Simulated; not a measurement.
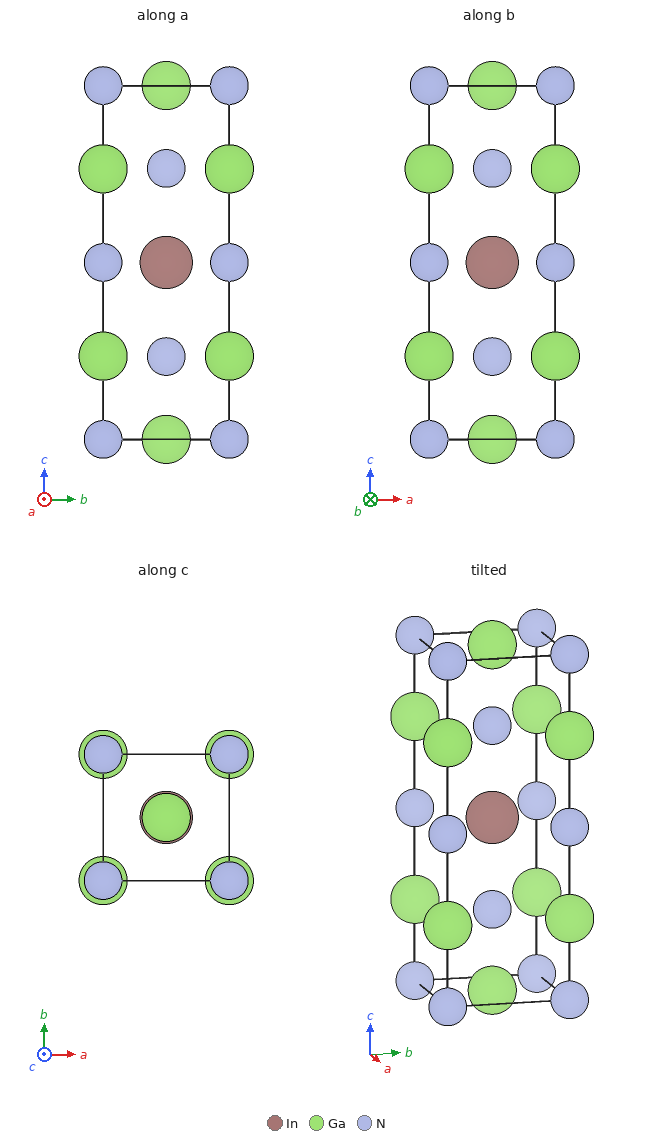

A spheres-only rendering, viewed along the a axis, along the b axis, along the c axis and slightly off an axis. The parallelepiped is the conventional unit cell.

Lattice parameters: a = 3.1260 Å, b = 3.1260 Å, c = 8.7598 Å, α = 90.000°, β = 90.000°, γ = 90.000°.

Reconstruct the structure as a CIF in P1 with every atom of the cell, with free fractional coordinates to two decimals.

```cif
data_structure
_symmetry_space_group_name_H-M 'P 1'
_symmetry_Int_Tables_number 1
_cell_length_a 3.1260
_cell_length_b 3.1260
_cell_length_c 8.7598
_cell_angle_alpha 90.000
_cell_angle_beta 90.000
_cell_angle_gamma 90.000
_cell_volume 85.60
loop_
_atom_site_label
_atom_site_type_symbol
_atom_site_fract_x
_atom_site_fract_y
_atom_site_fract_z
_atom_site_occupancy
In1 In 0.50 0.50 0.50 1
Ga1 Ga 0.00 0.00 0.24 1
Ga2 Ga 0.00 0.00 0.76 1
Ga3 Ga 0.50 0.50 0.00 1
N1 N 0.00 0.00 0.00 1
N2 N 0.50 0.50 0.23 1
N3 N 0.00 0.00 0.50 1
N4 N 0.50 0.50 0.77 1
```

Its origin is a structure type filled with these elements by a generator (whether the compound takes this form wasn't checked). Earlier steps of the study may have refined or changed the cell and positions. The program was used for an electronic-structure calculation on it.

Time and hardware: the PBE single point behind this (8 atoms in its input) took 2.8 min of wall time on one thread of Intel Xeon Platinum 8259CL (Skylake/Cascade Lake), with a peak memory of 0.72 GiB. The command was `dft run input.yaml --threads 1 --pin off --max-ram 2560MiB --backend cpu --events-out ev --progress --plain --runs-dir out`. The host was shared, so the time is rough. The program was a development build.
